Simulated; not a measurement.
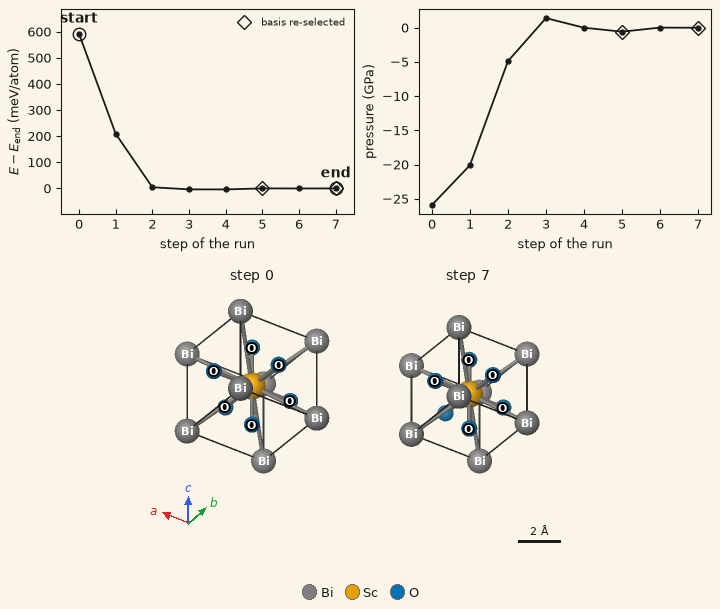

First and last geometry of a relaxation of a crystal of ScBiO3 (built on the cubic perovskite type), with the history of the run. Style: ball-and-stick. Shown: the cell of the calculation, from a free direction.

All numbers below come from DFT, PBEsol, plane waves, PAW. (plane-wave cutoff 420 eV; k-point mesh 6 × 6 × 6; occupations fermi dirac; smearing width 0.03 eV; no spin polarisation; cell and atoms relaxed; force threshold 0.01 eV/Å; at most 120 steps)

**Did the run converge, and what did it change?**

It converged. Over 5 accepted moves (7 points after the start) the energy falls by 593 meV per atom. All forces vanish by symmetry, so only the cell relaxes. The pressure goes from −25.89 to 0.00 GPa. The SCF was repeated twice at an unchanged geometry on a basis and grid sized afresh for the cell, which shifted the energy by 3.9 meV per atom at most. No atom moves by more than 0.005 Å relative to the cell. The drawn cell changes as follows: a = b = c 4.510 → 4.022 Å (−10.8 %); the volume changes by −29.1 %. Some distances before and after: Bi–Sc 3.906 → 3.483 Å, O–Sc 2.255 → 2.011 Å. The space group stays Pm-3m (No. 221). The run took 3.7 s on 2 threads of AMD EPYC 9R45 96-Core Processor (Zen 5), with other jobs on the host, peak memory 0.44 GiB.
